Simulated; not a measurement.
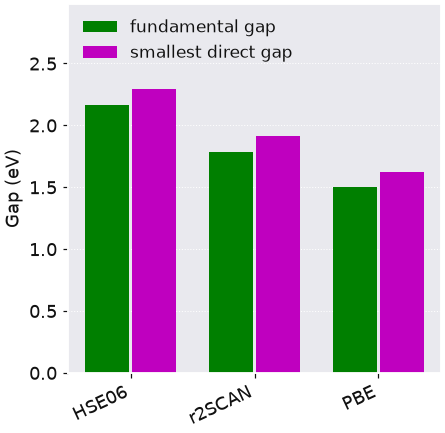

Gaps of AlGaP₂, space group C222, 4 atoms in the cell, shear (xy) strain +2.3%, at several levels of theory on one cell (plane waves and PAW; edges over the mesh and the special points).

> How does the gap depend on the level, and does its kind change?

In rising order: PBE 1.50 eV, r2SCAN 1.79 eV and HSE06 2.16 eV. It is indirect at every level.

Cost: 3 timed runs behind this (inputs of 4 atoms) needed 3.2 to 40 s of wall time each, on 4 threads (processor not recorded). The program was a development build.
